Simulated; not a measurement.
# Ge (P4/mmm): notebook

Runs on Ge. Level: PBE. Tasks: relaxation of the atoms.

Program: an electronic-structure code. These are calculated values, not measurements. Logs are shortened: lines on timing, memory, paths and dates and some standing lists are left out, and cuts for length are marked.

### 1 The cell of the first run

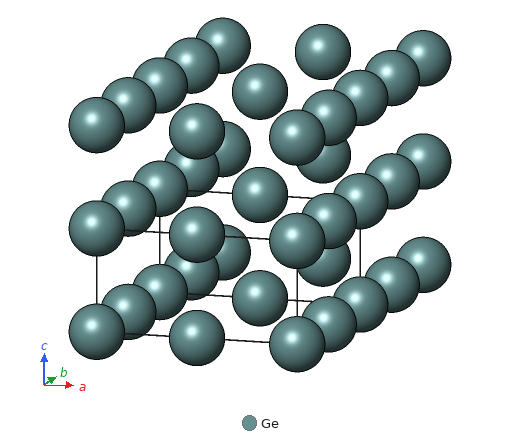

The structure, seen slightly off an axis (germanium teal).

The cell was built by a generator and needn't be a form met in nature.

### 2 Relaxation of the atoms, PBE (strained by +1 %)

The input, input.yaml:

```yaml
crystal:
  lattice:
    - [5.2929858, 0.0, 0.0]
    - [0.0, 5.2929858, 0.0]
    - [0.0, 0.0, 2.65536]
  atoms:
    - { symbol: Ge, position: [0.0, 0.0, 0.0] }
    - { symbol: Ge, position: [0.0, 0.5, 0.0] }
    - { symbol: Ge, position: [0.5, 0.0, 0.0] }
hamiltonian:
  xc: pbe
  pseudopotentials: { kind: paw }
kpoints:
  mp_grid: { grid: [5, 5, 10] }
scf:
  occupations: { method: fermi_dirac, width: 0.05 }
output:
  forces: true
  stress: true
  eigenvalues: true
relax:
  f_tol: 0.01
  max_steps: 40
```

Potentials or basis: built-in PAW.

On the command line:

```
$ dft run input.yaml --threads 2 --pin off --max-ram 5632MiB --backend cpu --events-out ev --progress --plain --runs-dir out
```

The program printed:

```text
Warning: output.stress: scf.convergence.dr2_threshold = 1e-7 eV (the SCF's general default) is looser than the 3e-10 eV advised for a printed stress (1e-10 eV for each atom of the cell: 3). What an SCF threshold leaves in a stress goes as its square root, and in the free energy as the threshold itself, and one threshold admits the most on a small cell: of the crystals measured, under no hybrid functional and no lock of the moments, on runs that ended without the residual-converged pass, on stresses that held no estimate of that error, the worst erred by over 100 MPa in a component at 1e-7 eV an atom and by under 5 at 1e-10. Every solve of this run answers to scf.convergence.dr2_threshold, and the tensor of one is reported: a single SCF on the reported geometry and on this run's grids (its basis.xc_grid and basis.ecutrho_ratio typed), with scf.convergence.dr2_threshold at 3e-10 eV or tighter, prints it and tightens no other solve. Else set scf.convergence.dr2_threshold to 3e-10 eV or tighter. The threshold is an SCF's pass mark: one that does not reach it within its budget of iterations ends unconverged, or closes short of it on a stop that the run arms, and scf.convergence.dr2_threshold's page says what that costs each kind of run
Warning: RAYON_NUM_THREADS=2 ignored (pool sized by the plan → 2); use --threads N
Engine: dft, aarch64-unknown-linux-gnu
Pseudopotentials: kind: paw
Pseudopotential: Ge, paw, valence charge 14, recommended cutoff 420 eV (normal), Ge.paw
Functional definition: PBE
  parameter kappa = 0.804
  parameter beta = 0.06672455060314922
  exchange = pbe_x(kappa = kappa, mu = beta*pi^2/3)
  correlation = pbe_c(beta = beta)
Crystal: 3 atoms, lattice volume = 74.392 Å³
Basis set: ecut = 420 eV, 1473 PW (Γ), exchange–correlation on 72×72×36 points (8 copies of the dense FFT grid, shifted against one another)
Bands: 26, of which v1, the nominal top of the filled ones, is band 21 counted from 1 (20 counted from 0)
Symmetry: 16 space group operations
Space group: P4/mmm (ITA 123), of the structure as read, at distance tolerance 4.2e-5 Å
k-points: 36 of 250
Non-local potential: Ge, projectors of the file, l = 0: 2, l = 1: 2, l = 2: 3, l = 3: 1
PAW form: soft (Blöchl's): semilocal exchange-correlation on the pseudo side does not see the compensation charge
PAW one-centre angular grid: Ge, 590 points (default); XC on 64 Gauss nodes
Initial density: superposition of atomic densities (neutral atoms: chi_scale 0, normalization atom), corrected by the library's trained network
Initial wavefunctions: pseudopotential atomic-orbital guess
Functional: x = pbe(κ = 0.804, μ = 0.2195149727645171), c = pbe(β = 0.06672455060314922)
SCF iter   1: F=—  HF=-12883.346055 eV  |F-HF|=—  |Δ(HF+E_count)|=         —  Δρ=2.20e-3  dr2=9.14e-3  ethr=1.77e-3  ⟨swp⟩=5.9  Hψ=3784  notcnv=0
preconditioner: auto → LDOS  [metal: Δε(μ)=0.054 eV  Ē_g=22.333 eV  σ=0.050 eV  W_gap=0.26  n_scr=14 (ndim 8)  ℏωp=27.9 eV  f_vac=0.096  D(μ)=2.02/eV (n_scr^D=8)  β→1.0]
SCF iter   2: F=—  HF=-12883.344281 eV  |F-HF|=—  |Δ(HF+E_count)|=   1.77e-3  Δρ=9.06e-4  dr2=7.56e-4  ethr=2.18e-5  ⟨swp⟩=2.9  Hψ=2084  notcnv=0  defer=1
SCF iter   3: F=—  HF=-12883.344495 eV  |F-HF|=—  |Δ(HF+E_count)|=   2.14e-4  Δρ=8.16e-4  dr2=2.62e-4  ethr=1.80e-6  ⟨swp⟩=2.0  Hψ=1698  notcnv=0  defer=1
SCF iter   4: F=—  HF=-12883.344082 eV  |F-HF|=—  |Δ(HF+E_count)|=   4.13e-4  Δρ=9.12e-5  dr2=9.45e-6  ethr=6.24e-7  ⟨swp⟩=2.0  Hψ=1694  notcnv=0  defer=1
SCF iter   5: F=—  HF=-12883.344233 eV  |F-HF|=—  |Δ(HF+E_count)|=   1.51e-4  Δρ=1.90e-5  dr2=4.95e-7  ethr=2.25e-8  ⟨swp⟩=2.0  Hψ=1148  notcnv=0  defer=1
SCF iter   6: F=-12883.344233 eV  HF=-12883.344233 eV  |F-HF|=2.35e-8  |Δ(HF+E_count)|=   4.74e-7  Δρ=5.67e-6  dr2=4.00e-8  ethr=2.38e-10  ⟨swp⟩=5.7  Hψ=3599  notcnv=0
SCF 1 converged in 6 iterations: F = -12883.344233 eV  dr2 = 4.00e-8
relax step   1: F+E_penalty+E_count = -12883.34423317 eV  Δ(F+E_penalty+E_count) = +0.000e0 eV  max|allowed force component| = 2.018e-29 eV/Å  Δτ_max = 0.0000 Å  (6 SCF iters, accepted)
SCF converged after 6 iterations
Free energy (F): -12883.344233 eV
Harris-Foulkes:  -12883.344233 eV  (|F-HF|=2.35e-8)
Internal energy: -12883.326564 eV  (E = F + TS)
E sigma→0 (E₀):  -12883.335399 eV
Entropy (-TS):   -0.017669 eV (-5.890 meV/atom)
Fermi energy:    7.256141 eV
--- Per-component energies (eV) ---
  E_band       = -494.406533
  E_kinetic    = 329.250124
  E_local      = -7800.941315  (includes V_loc(G=0)·N_el)
  E_nonlocal   = 1248.105915
  E_hartree    = 3422.453767
  E_xc         = -224.830293
  E_vxc        = -191.027301  (∫ρ·V_xc dr)
  E_paw        = -6051.963263  (= ΣΔE_a)
  E_vpaw       = -924.709548  (= ΣTr[D̂ρ^β])
  E_aug_tail   = 0.000727  (compensation charges beyond the density's cutoff)
  E_ewald      = -3805.402226
  E_smearing   = -0.017669  (= −TS)
  E_closure    = 0.000000  (closes the sum)
  Σ components = -12883.344233   (vs F -12883.344233, Δ=0.00e0)
--- Forces (eV/Å), atoms counted from 1 ---
  atom   1  Ge    -0.00000000    -0.00000000     0.00000000
  atom   2  Ge     0.00000000     0.00000000     0.00000000
  atom   3  Ge     0.00000000     0.00000000     0.00000000
  max |Σ_I F_I| component: 5.23e-29 eV/Å
--- Stress (GPa, compression-positive) ---
       -1.335334       0.000000       0.000000
        0.000000      -1.335334       0.000000
        0.000000       0.000000      -0.344920
  P = ⅓ Tr σ = -1.0052 GPa (-10.052 kbar)
--- Band table (eV; the first three rows and the last of 36) ---
  k-point 0: bands = ["-17.5358", "-17.5319", "-17.5005", "-17.4778", "-17.4510", "-17.4127", "-17.3638", "-17.3638", "-17.3301", "-17.3301", "-17.3150", "-17.2201", "-17.1780", "-17.1686", "-17.1686", "-4.9796", "-1.6644", "0.7911", "2.3851", "2.3851", "7.3278", "7.3278", "11.2133", "11.6524", "15.0098", "15.6940"]
  k-point 1: bands = ["-17.5218", "-17.5094", "-17.4912", "-17.4731", "-17.4497", "-17.4119", "-17.3723", "-17.3723", "-17.3396", "-17.3396", "-17.2949", "-17.2193", "-17.1766", "-17.1766", "-17.1758", "-4.7744", "-1.4615", "0.9923", "2.5858", "2.5858", "7.5305", "7.5305", "11.4117", "11.8501", "12.5676", "15.3481"]
  k-point 2: bands = ["-17.5083", "-17.4644", "-17.4498", "-17.4463", "-17.4447", "-17.4096", "-17.3945", "-17.3945", "-17.3645", "-17.3645", "-17.2391", "-17.2172", "-17.1973", "-17.1973", "-17.1691", "-4.1604", "-0.8512", "1.5997", "3.1707", "3.1707", "8.1224", "8.1224", "9.1823", "11.9963", "12.0856", "12.4402"]
  k-point 35: bands = ["-17.4536", "-17.4498", "-17.4340", "-17.4281", "-17.4157", "-17.4140", "-17.4108", "-17.4105", "-17.2913", "-17.2759", "-17.2679", "-17.2679", "-17.2301", "-17.2294", "-17.1169", "0.2539", "1.4202", "1.8107", "3.3128", "4.1253", "4.6029", "7.9388", "9.6035", "10.9270", "11.7852", "11.8712"]
--- Relaxed structure (1 steps of the walk, 1 accepted, 0 SCFs on fresh bases) ---
  F+E_penalty+E_count = -12883.34423317 eV   max|allowed force component| = 2.018e-29 eV/Å
  atoms:
    - { symbol: Ge, position: [0.0, 0.0, 0.0] }
    - { symbol: Ge, position: [0.0, 0.5, 0.0] }
    - { symbol: Ge, position: [0.5, 0.0, 0.0] }
```

Wall time 1.9 s (2 threads of Arm Neoverse V2, shared host); peak memory 0.35 GiB.

Results:

| Item | Value |
| --- | --- |
| Free energy | -12883.3442 eV |
| Pressure after relaxing | -1.0 GPa |
| Band gap on the k mesh | none (metal or under the smearing width) |

Final structure:
```cif
data_structure
_symmetry_space_group_name_H-M 'P 1'
_symmetry_Int_Tables_number 1
_cell_length_a 5.2930
_cell_length_b 5.2930
_cell_length_c 2.6554
_cell_angle_alpha 90.000
_cell_angle_beta 90.000
_cell_angle_gamma 90.000
_cell_volume 74.39
loop_
_atom_site_label
_atom_site_type_symbol
_atom_site_fract_x
_atom_site_fract_y
_atom_site_fract_z
_atom_site_occupancy
Ge1 Ge 0.00000 0.00000 0.00000 1
Ge2 Ge 0.00000 0.50000 0.00000 1
Ge3 Ge 0.50000 0.00000 0.00000 1
```

Levels at points of the mesh, in eV from the Fermi level:
| k point | band 18 | band 19 | band 20 | band 21 | band 22 | band 23 | band 24 | band 25 |
| --- | --- | --- | --- | --- | --- | --- | --- | --- |
| (0.00, 0.00, 0.00) | -6.47 | -4.87 | -4.87 | 0.07 | 0.07 | 3.96 | 4.40 | 7.75 |
| (0.00, 0.00, -0.50) | -4.58 | -2.48 | -1.78 | -1.63 | -1.63 | -0.67 | 3.43 | 3.43 |

Caveat: the relaxation stopped at its first step, so nothing moved; the thresholds are loose for stress.

### 3 Relaxation of the atoms, PBE (strained by +2 %)

Edit input.yaml of step 2 so:

```diff
@@ -2,4 +2,4 @@
   lattice:
-    - [5.2929858, 0.0, 0.0]
-    - [0.0, 5.2929858, 0.0]
+    - [5.3453916, 0.0, 0.0]
+    - [0.0, 5.3453916, 0.0]
     - [0.0, 0.0, 2.65536]
```

Potentials or basis: built-in PAW.

On the command line:

```
$ dft run input.yaml --threads 2 --pin off --max-ram 5632MiB --backend cpu --events-out ev --progress --plain --runs-dir out
```

It took 1.9 s on 2 threads of Arm Neoverse V2, shared host; peak memory 0.35 GiB.

The run converged. Its results:

| Property | Result |
| --- | --- |
| Free energy | -12883.3291 eV |
| Pressure after relaxing | -1.7 GPa |
| Band gap on the k mesh | none (metal or under the smearing width) |

Stress tensor (GPa, compression positive):
```
-1.91  0.00  0.00
 0.00 -1.91  0.00
 0.00  0.00 -1.16
```

Final structure:
```yaml
crystal:
  lattice:
    - [5.34539, 0.00000, 0.00000]
    - [0.00000, 5.34539, 0.00000]
    - [0.00000, 0.00000, 2.65536]
  atoms:
    - { symbol: Ge, position: [0.00000, 0.00000, 0.00000] }
    - { symbol: Ge, position: [0.00000, 0.50000, 0.00000] }
    - { symbol: Ge, position: [0.50000, 0.00000, 0.00000] }
```

Levels at points of the mesh, in eV from the Fermi level:
```csv
k point,band 19,band 20,band 21,band 22,band 23,band 24
"(0.00, 0.00, 0.00)",-4.76,-4.76,0.04,0.04,3.91,4.39
"(0.00, 0.00, -0.50)",-2.48,-1.87,-1.50,-1.50,-0.73,3.41
```

Caveat: the relaxation stopped at its first step, so nothing moved; the thresholds are loose for stress.

(Continued in part 2 of 2.)
